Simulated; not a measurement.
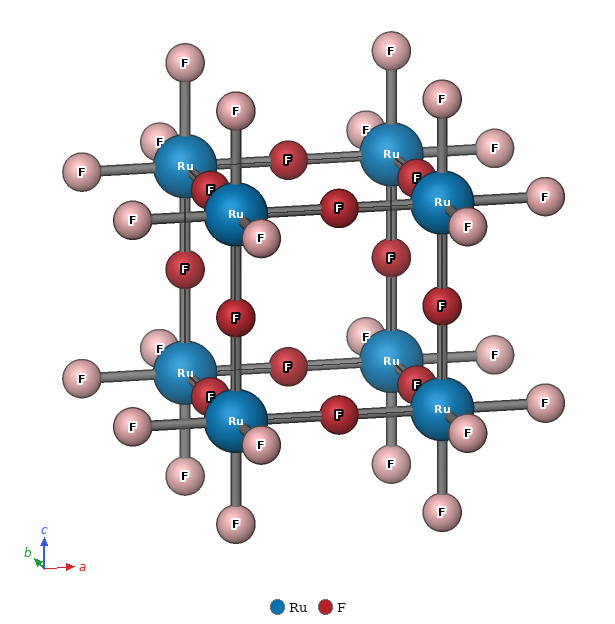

Ball-and-stick drawing of the structure, looking slightly off an axis. One conventional unit cell is framed, with atoms on its boundary repeated. Neighbours across the faces are drawn wherever a bond reaches them, in fainter colours. Cell: a = 3.95 Å, b = 3.95 Å, c = 3.95 Å, α = 90.00°, β = 90.00°, γ = 90.00°.

The picture shows a generated cell, made by putting these elements into a known structure type (the compound may or may not exist in this form); the geometry isn't optimised. It was run through an electronic-structure code as a DFT input.

Characterise what is shown.

Answer. The formula is RuF₃. Its lattice is primitive cubic, its space group Pm-3m (No. 221). Its structure type: ReO₃ type. With Z = 1, the cell contains 1 Ru, 3 F. Around each Ru lie six F in an octahedral arrangement at about 2.0 Å. The F atoms are each bonded to two Ru in a linear arrangement at about 2.0 Å. The bonds build a three-dimensional framework.

The calculation used DFT, PAW plane waves, r2SCAN, with a kinetic-energy cutoff of 500 eV, k-points about 0.28 Å⁻¹ apart, Fermi-Dirac smearing of 0.1 eV, collinear spins.

Which atoms carry magnetic moments in this run, and how do they order?

Answer. The state reached is ferromagnetic. Sizes: Ru 0.7 μB; net moment 2.1 μB in the run's cell of 8 atoms.

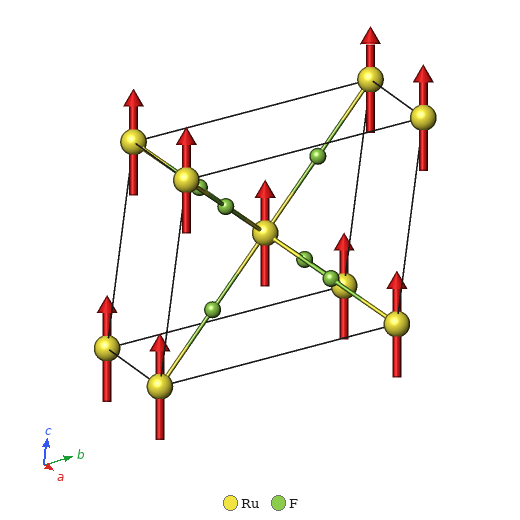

Site moments above 0.25 μB as arrows, small induced ones on non-metal atoms left out (red along the largest or up, blue against, purple across). The run's cell of 8 atoms is drawn, so axes and origin can differ from the first picture.

How large a gap does the method give, if there is one?

Answer. No gap: in this calculation bands cross the Fermi level.

What are the atomic charges by Bader's partition?

Answer. Ru +1.91 e; F -0.64 e.

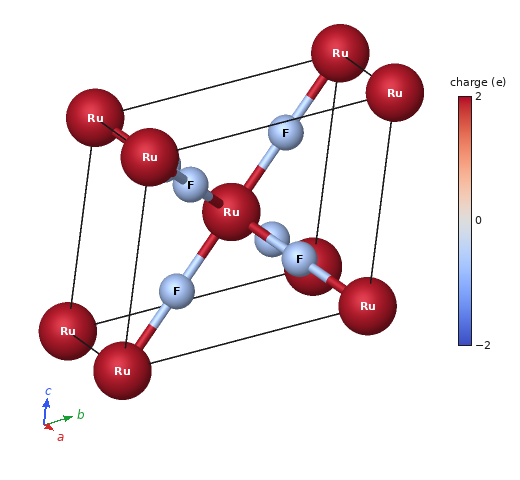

The atoms coloured by those charges. The run's cell of 8 atoms is drawn, so axes and origin can differ from the first picture.

Is the structure relaxed at this level of theory?

Answer. No. All forces vanish to within 0.01 eV/Å. The pressure is 0.8 GPa, so the cell would expand.

Timing: the run behind this (8 atoms in its input) took 9.2 min of wall time on one thread (processor not recorded). The program was a development build.
